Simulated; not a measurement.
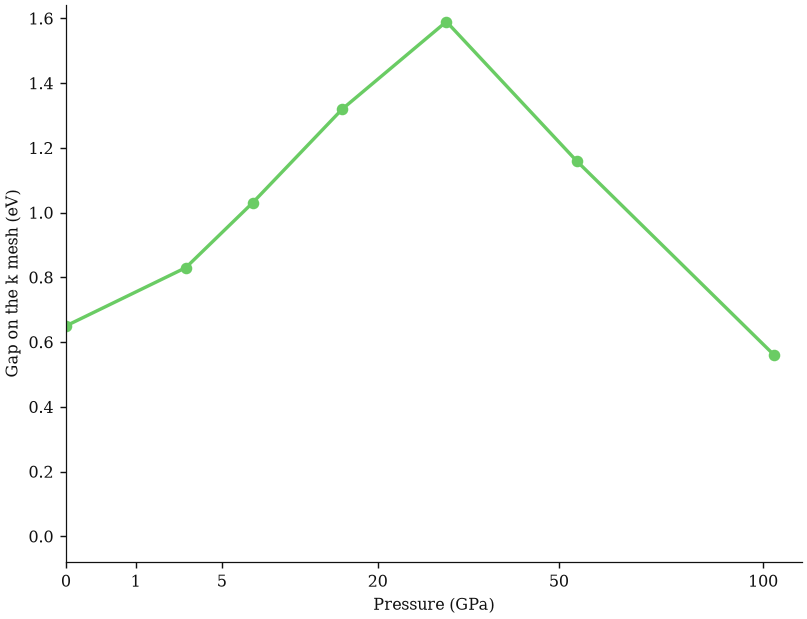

Smallest gap on the k mesh (the pressure axis goes as the square root).

System: zincblende CdTe, space group F-43m (No. 216), 2 atoms in the primitive cell; at the first point, cubic a = 6.490 Å, relaxed at zero pressure beforehand. The cell is squeezed uniformly and kept in this structure, whether or not it stays the stable one. Level of theory: PBEsol, all-electron LAPW, no spin polarisation, no spin-orbit coupling, 12×12×12 k mesh, Fermi-Dirac smearing of 0.05 eV.

**How does the gap change along the series?**

The gap first widens from 0.65 eV to 1.59 eV at 30 GPa, then narrows to 0.56 eV at 103 GPa.

```csv
pressure,gap (eV),V/V0
0 GPa,0.65,1.00
3.0 GPa,0.83,0.94
7 GPa,1.03,0.88
16 GPa,1.32,0.80
30 GPa,1.59,0.72
54 GPa,1.16,0.64
103 GPa,0.56,0.55
```

Spin-orbit coupling is left out, which matters for Te. LDA, GGA and most meta-GGA functionals understate gaps.

Timing: 7 timed runs behind this (inputs of 2 atoms) took 47 s to 1.8 min of wall time each (median 61 s), on one thread of Arm Neoverse V1. The hosts were shared, so the times are rough. The program was a development build.
